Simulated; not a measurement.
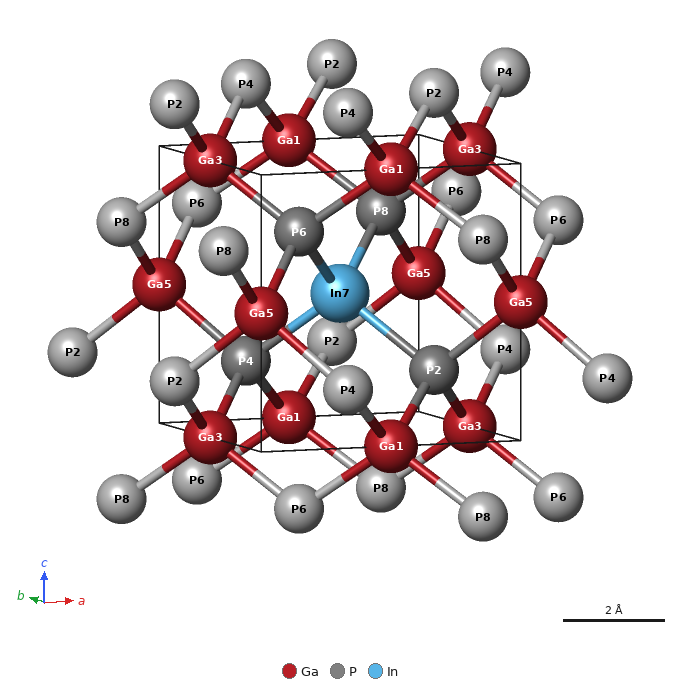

**Figure 1.** The structure as given in the input (ball-and-stick view of the cell of the calculation, seen slightly off an axis; neighbours outside the cell are drawn fainter; atoms are numbered from 1 in the order of the input). An atom can appear more than once, as a periodic image.

Band-structure calculation of InGa3P4

The run: band-structure calculation of InGa3P4 (8 atoms in the cell). Method and program: DFT, PBE, plane waves, PAW, no spin polarisation.

The structure was built on a prototype by a generator; it need not be a known phase. The geometry comes from this level: r2SCAN. Figures and captions count atoms from 1; the log counts them from 0 in places.

## The program's output
```
scf.n_extra_bands = 6 over 36 filled bands (N_el = 72.0): the run solves 42 bands
Engine: dft, aarch64-unknown-linux-gnu
Pseudopotentials: kind: paw
Pseudopotential: Ga, paw, valence charge 13, recommended cutoff 420 eV (normal), Ga.paw
Pseudopotential: P, paw, valence charge 5, recommended cutoff 420 eV (normal), P.paw
Pseudopotential: In, paw, valence charge 13, recommended cutoff 420 eV (normal), In.paw
Functional definition: PBE
  parameter kappa = 0.804
  parameter beta = 0.06672455060314922
  exchange = pbe_x(kappa = kappa, mu = beta*pi^2/3)
  correlation = pbe_c(beta = beta)
Crystal: 8 atoms, lattice volume = 172.480 Å³
Basis set: ecut = 420 eV, 3407 PW (Γ), exchange–correlation on 80×80×80 points (8 copies of the dense FFT grid, shifted against one another)
Bands: 42, of which v1, the nominal top of the filled ones, is band 36 counted from 1 (35 counted from 0)
Symmetry: 24 space group operations
Space group: P-43m (ITA 215), of the structure as read, at distance tolerance 5.6e-5 Å
k-points: 20 of 216 (time reversal used)
Non-local potential: Ga, projectors of the file, l = 0: 2, l = 1: 2, l = 2: 3, l = 3: 1
Non-local potential: P, projectors of the file, l = 0: 2, l = 1: 2, l = 2: 2
Non-local potential: In, projectors of the file, l = 0: 2, l = 1: 2, l = 2: 2, l = 3: 2
PAW form: soft (Blöchl's): semilocal exchange-correlation on the pseudo side does not see the compensation charge
PAW one-centre angular grid: Ga, 590 points (default); XC on 64 Gauss nodes
PAW one-centre angular grid: P, 110 points (default); XC on 64 Gauss nodes
PAW one-centre angular grid: In, 590 points (default); XC on 64 Gauss nodes
Initial density: superposition of atomic densities (neutral atoms: chi_scale 0, normalization atom), corrected by the library's trained network
Initial wavefunctions: pseudopotential atomic-orbital guess
Functional: x = pbe(κ = 0.804, μ = 0.2195149727645171), c = pbe(β = 0.06672455060314922)
SCF iter   1: F=—  HF=-19972.490121 eV  |F-HF|=—  |Δ(HF+E_count)|=         —  Δρ=1.44e-3  dr2=6.36e-3  ethr=1.77e-3  ⟨swp⟩=8.9  Hψ=3794  notcnv=0
preconditioner: auto → Resta (q_TF=auto, 2.359 Å⁻¹)  ε∞=4.2  [insulator: Δε(μ)=1.197 eV  Ē_g=13.380 eV  σ=0.020 eV  W_gap=1.00  n_scr=32 (ndim 8)  ℏωp=24.0 eV  f_vac=0.013  D(μ)=0.00/eV (n_scr^D=0)  ε∞_Penn≈4.2]
SCF iter   2: F=—  HF=-19972.481412 eV  |F-HF|=—  |Δ(HF+E_count)|=   8.71e-3  Δρ=9.98e-4  dr2=1.84e-3  ethr=8.83e-6  ⟨swp⟩=3.0  Hψ=1922  notcnv=0  defer=38
SCF iter   3: F=—  HF=-19972.481206 eV  |F-HF|=—  |Δ(HF+E_count)|=   2.06e-4  Δρ=4.08e-4  dr2=4.87e-4  ethr=2.55e-6  ⟨swp⟩=2.2  Hψ=1473  notcnv=0  defer=38
SCF iter   4: F=—  HF=-19972.481312 eV  |F-HF|=—  |Δ(HF+E_count)|=   1.05e-4  Δρ=1.63e-4  dr2=5.88e-5  ethr=6.76e-7  ⟨swp⟩=2.4  Hψ=1262  notcnv=0  defer=38
SCF iter   5: F=—  HF=-19972.481358 eV  |F-HF|=—  |Δ(HF+E_count)|=   4.60e-5  Δρ=5.82e-5  dr2=8.37e-6  ethr=8.17e-8  ⟨swp⟩=2.6  Hψ=1506  notcnv=0  defer=38
SCF iter   6: F=—  HF=-19972.481372 eV  |F-HF|=—  |Δ(HF+E_count)|=   1.40e-5  Δρ=1.39e-5  dr2=3.60e-7  ethr=1.16e-8  ⟨swp⟩=2.0  Hψ=1171  notcnv=0  defer=38
SCF iter   7: F=-19972.481372 eV  HF=-19972.481372 eV  |F-HF|=1.67e-8  |Δ(HF+E_count)|=   7.19e-7  Δρ=2.46e-6  dr2=9.16e-9  ethr=1.39e-10  ⟨swp⟩=16.1  Hψ=6677  notcnv=0
SCF 1 converged in 7 iterations: F = -19972.481372 eV  dr2 = 9.16e-9
  greatest PAW one-centre occupation: 0.994 electrons in one spin orbital (limit 2), on the Ga atom at site 2 (counted from 0), in its partial waves of l = 2
```

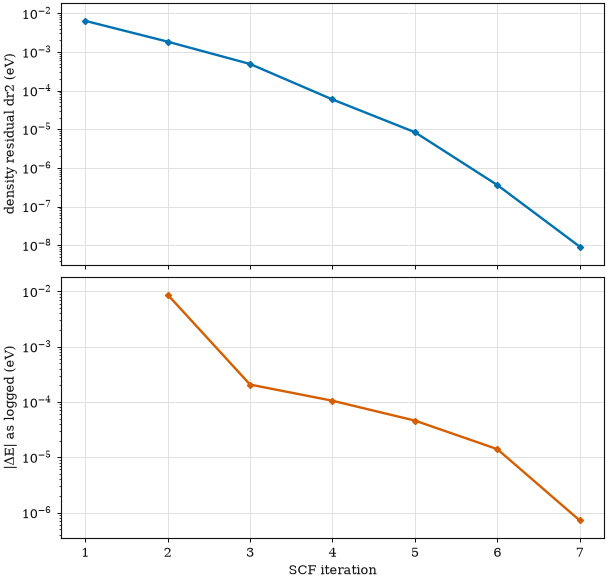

**Figure 2.** Convergence of the self-consistent field: density residual dr2 and size of the energy change against the SCF iteration. The residual falls at every step.

```
NSCF: frozen V_eff on 62 k-points
SCF converged after 7 iterations
Free energy (F): -19972.481372 eV
Harris-Foulkes:  -19972.481372 eV  (|F-HF|=1.67e-8)
Internal energy: -19972.481372 eV  (E = F + TS)
E sigma→0 (E₀):  -19972.481372 eV
Fermi energy:    7.624000 eV
--- Per-component energies (eV) ---
  E_band       = -229.935930
  E_kinetic    = 871.762015
  E_local      = -8036.624308  (includes V_loc(G=0)·N_el)
  E_nonlocal   = 1778.301880
  E_hartree    = 3621.757496
  E_xc         = -668.437987
  E_vxc        = -516.313173  (∫ρ·V_xc dr)
  E_paw        = -12400.983404  (= ΣΔE_a)
  E_vpaw       = -1570.574333  (= ΣTr[D̂ρ^β])
  E_aug_tail   = -0.000298  (compensation charges beyond the density's cutoff)
  E_ewald      = -5138.256768
  E_smearing   = -0.000000  (= −TS)
  E_closure    = 0.000000  (closes the sum)
  Σ components = -19972.481372   (vs F -19972.481372, Δ=0.00e0)
--- Forces (eV/Å), atoms counted from 1 ---
  atom   1  Ga    -0.00000000    -0.00000000     0.00000000
  atom   2  P     -0.00142313     0.00142313     0.00142313
  atom   3  Ga    -0.00000000     0.00000000     0.00000000
  atom   4  P      0.00142313    -0.00142313     0.00142313
  atom   5  Ga    -0.00000000     0.00000000    -0.00000000
  atom   6  P      0.00142313     0.00142313    -0.00142313
  atom   7  In    -0.00000000     0.00000000     0.00000000
  atom   8  P     -0.00142313    -0.00142313    -0.00142313
  max |Σ_I F_I| component: 1.71e-16 eV/Å
--- Stress (GPa, compression-positive) ---
        2.218078      -0.000000      -0.000000
        0.000000       2.218078      -0.000000
        0.000000      -0.000000       2.218078
  P = ⅓ Tr σ = 2.2181 GPa (22.181 kbar)
--- Band table (eV; the first three rows and the last of 20) ---
  k-point 0: bands = ["-7.6304", "-7.6304", "-7.6304", "-7.5306", "-7.5306", "-7.5306", "-7.4871", "-7.4871", "-7.4871", "-7.4803", "-7.4803", "-7.4773", "-7.4460", "-7.4362", "-7.4362", "-7.1020", "-7.1020", "-7.1020", "-6.9632", "-6.9632", "-5.1877", "-2.3952", "-2.3952", "-2.3952", "0.2991", "0.2991", "1.0366", "4.3650", "4.3650", "4.3650", "4.5030", "4.5030", "4.5030", "7.0110", "7.0110", "7.0110", "8.2144", "8.7259", "8.7259", "8.7259", "8.9569", "9.0542"]
  k-point 1: bands = ["-7.6266", "-7.6266", "-7.6255", "-7.5374", "-7.5288", "-7.5288", "-7.4919", "-7.4919", "-7.4881", "-7.4796", "-7.4773", "-7.4744", "-7.4477", "-7.4382", "-7.4359", "-7.1055", "-7.1055", "-7.1052", "-6.9633", "-6.9627", "-5.0719", "-2.7747", "-2.3737", "-2.3737", "0.3317", "0.6072", "1.2867", "4.1724", "4.2066", "4.2066", "4.2296", "4.5704", "4.5704", "6.1353", "6.7348", "6.7348", "8.6928", "8.8602", "9.1987", "9.1987", "9.4622", "9.5167"]
  k-point 2: bands = ["-7.6183", "-7.6183", "-7.6128", "-7.5536", "-7.5241", "-7.5241", "-7.5033", "-7.5033", "-7.4891", "-7.4782", "-7.4710", "-7.4675", "-7.4523", "-7.4435", "-7.4354", "-7.1125", "-7.1125", "-7.1113", "-6.9634", "-6.9618", "-4.7355", "-3.4922", "-2.3298", "-2.3298", "0.4017", "0.9015", "2.1943", "3.7506", "3.8310", "3.8732", "3.8732", "4.8280", "4.8833", "4.8833", "6.1251", "6.1251", "8.8529", "9.5272", "10.1285", "10.3996", "10.3996", "10.4402"]
  k-point 19: bands = ["-7.6102", "-7.5945", "-7.5945", "-7.5945", "-7.5231", "-7.5231", "-7.5231", "-7.5205", "-7.5205", "-7.4569", "-7.4569", "-7.4569", "-7.4480", "-7.4480", "-7.4480", "-7.1251", "-7.1251", "-7.1251", "-6.9559", "-6.9559", "-3.2403", "-3.2403", "-3.2403", "-3.1875", "0.5809", "0.5809", "0.5809", "0.8916", "5.6505", "5.6505", "5.8401", "5.8401", "5.8401", "6.2299", "6.2299", "6.2299", "8.4425", "8.4425", "8.4425", "9.0030", "11.4944", "11.4944"]
```

## File rho_z.tsv
```
# z_ang	rho[e/angstrom^3]
# format = dft-planar-average/11
# lattice	5.566466152	0.000000000	0.000000000
# lattice	0.000000000	5.566466152	0.000000000
# lattice	0.000000000	0.000000000	5.566466152
# sites	8
# site	31	2.783233076	0.000000000	0.000000000
# site	15	4.231763814	1.334702338	1.334702338
# site	31	0.000000000	2.783233076	0.000000000
# site	15	1.334702338	4.231763814	1.334702338
# site	31	0.000000000	0.000000000	2.783233076
# site	15	1.334702338	1.334702338	4.231763814
# site	49	2.783233076	2.783233076	2.783233076
# site	15	4.231763814	4.231763814	4.231763814
0.000000	1.189570e0
0.139162	1.008803e0
0.278323	6.555531e-1
0.417485	4.004412e-1
0.556647	2.923850e-1
0.695808	2.596702e-1
0.834970	2.479262e-1
0.974132	2.383415e-1
1.113293	2.286839e-1
1.252455	2.219438e-1
1.391617	2.203087e-1
1.530778	2.242124e-1
1.669940	2.318602e-1
1.809101	2.402694e-1
1.948263	2.501794e-1
2.087425	2.718617e-1
2.226586	3.248676e-1
2.365748	4.379712e-1
2.504910	6.356513e-1
2.644071	8.708832e-1
2.783233	9.843936e-1
2.922395	8.708832e-1
3.061556	6.356513e-1
3.200718	4.379712e-1
3.339880	3.248676e-1
3.479041	2.718617e-1
3.618203	2.501794e-1
3.757365	2.402694e-1
3.896526	2.318602e-1
4.035688	2.242124e-1
4.174850	2.203087e-1
4.314011	2.219438e-1
4.453173	2.286839e-1
4.592335	2.383415e-1
4.731496	2.479262e-1
4.870658	2.596702e-1
5.009820	2.923850e-1
5.148981	4.004412e-1
5.288143	6.555531e-1
5.427304	1.008803e0
```

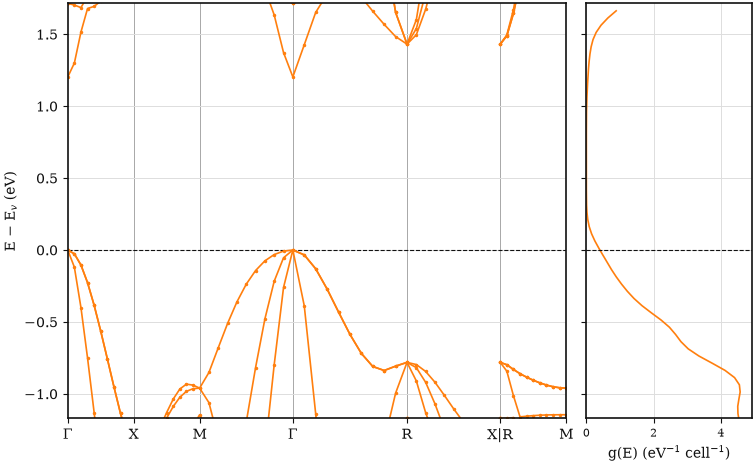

**Figure 3.** Band structure along Γ–X–M–Γ–R–X|R–M and density of states (the curve is built from the levels of the k mesh with Gaussians 0.3 eV wide, which also blur the band edges), with energies from the valence-band top. There is a gap of 1.20 eV on this path, direct, at Γ.

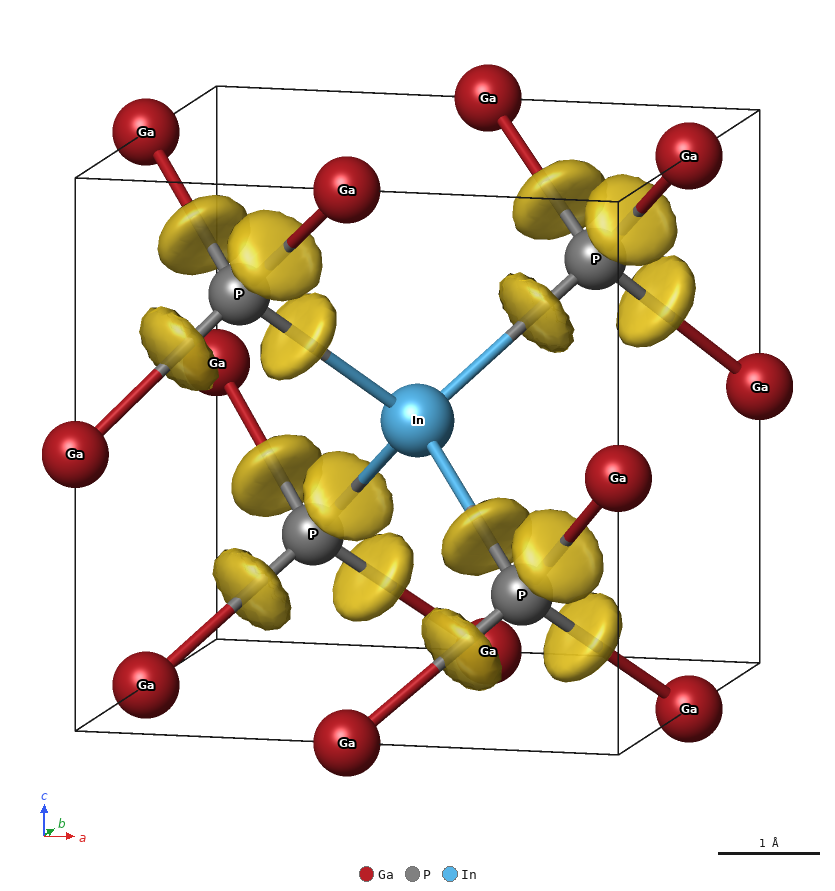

**Figure 4.** Isosurface of the electron localisation function at 0.85 (yellow), seen slightly off an axis. Only the valence region is drawn (cores and ρ < 0.01 e/Å³ removed). Sticks mark near contacts. The outline is the cell set on symmetry axes. The ELF exceeds this value in twelve lobes of the valence shell of P pointing towards Ga and four lobes of the valence shell of P pointing towards In, counted in one cell of 8 atoms. Profiles from the grid: Ga–P (2.38 Å): the ELF is about 0.75 at the midpoint. In–P (2.51 Å): the ELF is about 0.55 at the midpoint. In a PAW calculation such maps are meaningful between the atoms, not at the nuclei.

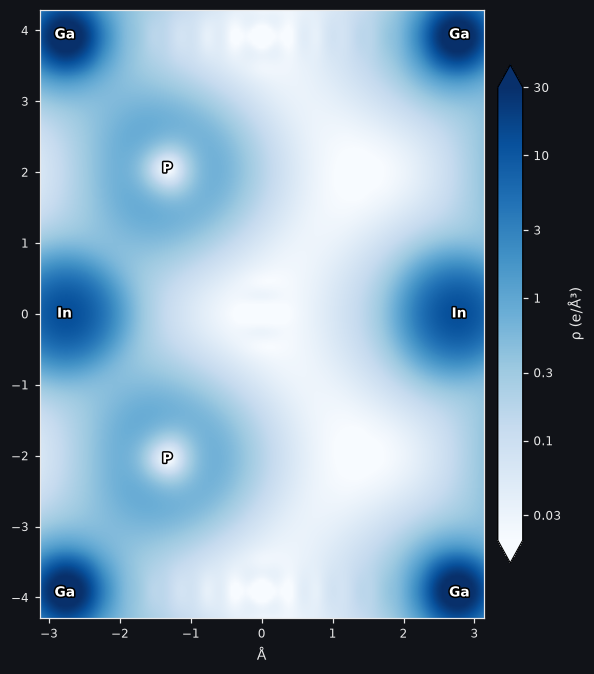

**Figure 5.** Valence pseudo-density on the (101̄) plane of the conventional cell. The section cuts through Ga, P and In sites. Ga–P (2.38 Å): the density is about 0.53 e/Å³ at the midpoint. In–P (2.51 Å): the density is about 0.48 e/Å³ at the midpoint. The density dies away to nearly zero in the voids.

This output came from the following input.

## Input
```yaml
crystal:
  lattice:
    - [5.5664661521, 0.0, 0.0]
    - [0.0, 5.5664661521, 0.0]
    - [0.0, 0.0, 5.5664661521]
  atoms:
    - { symbol: Ga, position: [0.5, 0.0, 0.0] }
    - { symbol: P, position: [0.760224476, 0.239775524, 0.239775524] }
    - { symbol: Ga, position: [0.0, 0.5, 0.0] }
    - { symbol: P, position: [0.239775524, 0.760224476, 0.239775524] }
    - { symbol: Ga, position: [0.0, 0.0, 0.5] }
    - { symbol: P, position: [0.239775524, 0.239775524, 0.760224476] }
    - { symbol: In, position: [0.5, 0.5, 0.5] }
    - { symbol: P, position: [0.760224476, 0.760224476, 0.760224476] }
kpoints:
  mp_grid: { grid: [6, 6, 6] }
  band_path:
    path:
      - [[0.0, 0.0, 0.0], [-1.808152433337e-50, 0.5, -1.869956487984e-33], [0.5, 0.5, -1.304842915052e-33], [0.0, 0.0, 0.0], [0.5, 0.5, 0.5], [-1.808152433337e-50, 0.5, -1.869956487984e-33]]
      - [[0.5, 0.5, 0.5], [0.5, 0.5, -1.304842915052e-33]]
    npoints: 10
hamiltonian:
  xc: pbe
scf:
  occupations: { method: fermi_dirac, width: 0.02 }
  n_extra_bands: 6
output:
  forces: true
  stress: true
  eigenvalues: true
  write_density: true
  write_potential: true
  elf: true
  volumetric_format: npy
```

Launch command:
```bash
dft run input.yaml --threads 4 --pin off --max-ram 6451MiB --backend cpu --events-out ev --progress --plain --runs-dir out
```

## Summary

```tsv
quantity	value
outcome	converged
space group (tolerance 0.01 Å)	P-43m (215)
electrons treated	72
free energy	−19972.4814 eV
Fermi energy	7.624 eV
gap on the k-point mesh	1.20 eV
pressure	2.22 GPa
largest force (length of the vector)	0.002 eV/Å
hardware	4 threads of Arm Neoverse V1, 24 GiB of memory available, shared host
wall time	13 s (CPU time 50 s)
peak memory	0.62 GiB
```
